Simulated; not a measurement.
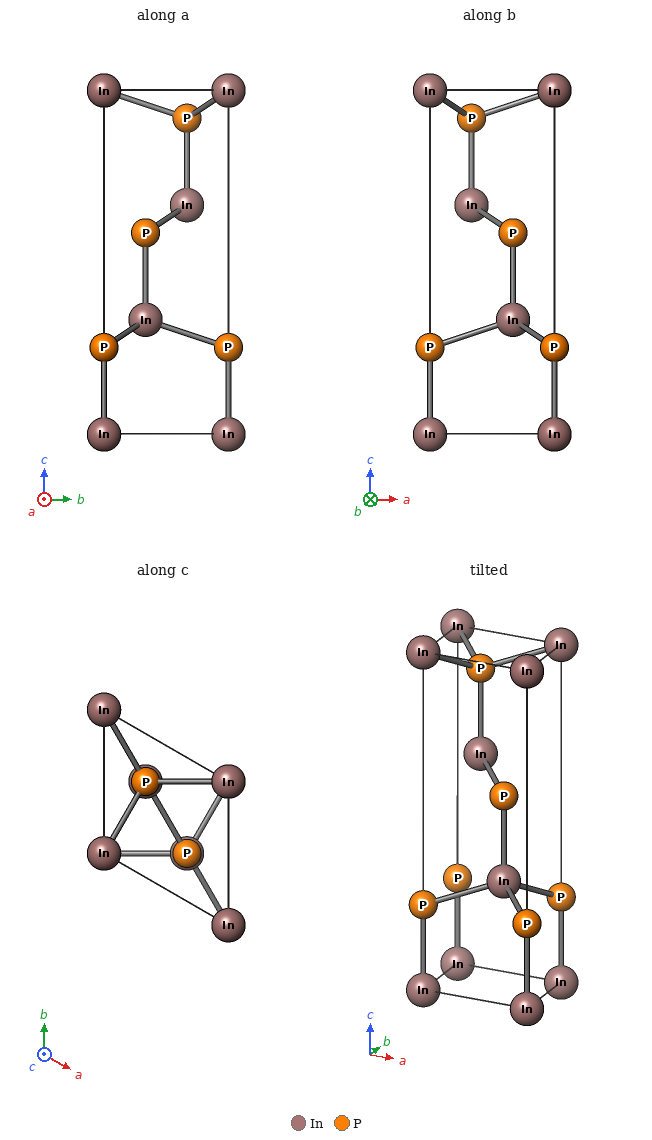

Drawn in the ball-and-stick manner and seen along the a axis, along the b axis, along the c axis and slightly off an axis. The frame is the conventional unit cell; atoms at its boundary are shown with their periodic copies.

Lattice parameters: a = 4.1773 Å, b = 4.1773 Å, c = 9.9979 Å, α = 90.000°, β = 90.000°, γ = 120.000°.

Q: Express the structure as a CIF with its space group and independent sites, with free fractional coordinates to two decimals.

A:
```cif
data_structure
_symmetry_space_group_name_H-M 'R 3 m :H'
_symmetry_Int_Tables_number 160
_cell_length_a 4.1773
_cell_length_b 4.1773
_cell_length_c 9.9979
_cell_angle_alpha 90.000
_cell_angle_beta 90.000
_cell_angle_gamma 120.000
_cell_volume 151.09
loop_
_atom_site_label
_atom_site_type_symbol
_atom_site_symmetry_multiplicity
_atom_site_Wyckoff_symbol
_atom_site_fract_x
_atom_site_fract_y
_atom_site_fract_z
_atom_site_occupancy
In1 In 3 a 0.3333 0.6667 0.67 1
P1 P 3 a 0.3333 0.6667 0.92 1
```

The starting point was a structure type filled with these elements by a generator (whether the compound takes this form wasn't checked). The cell was then strained or its atoms displaced on purpose. The program was used for an electronic-structure calculation on it.

The r2SCAN single point behind this (2 atoms in its input) took 4 s on 4 threads (processor not recorded). The program was a development build.
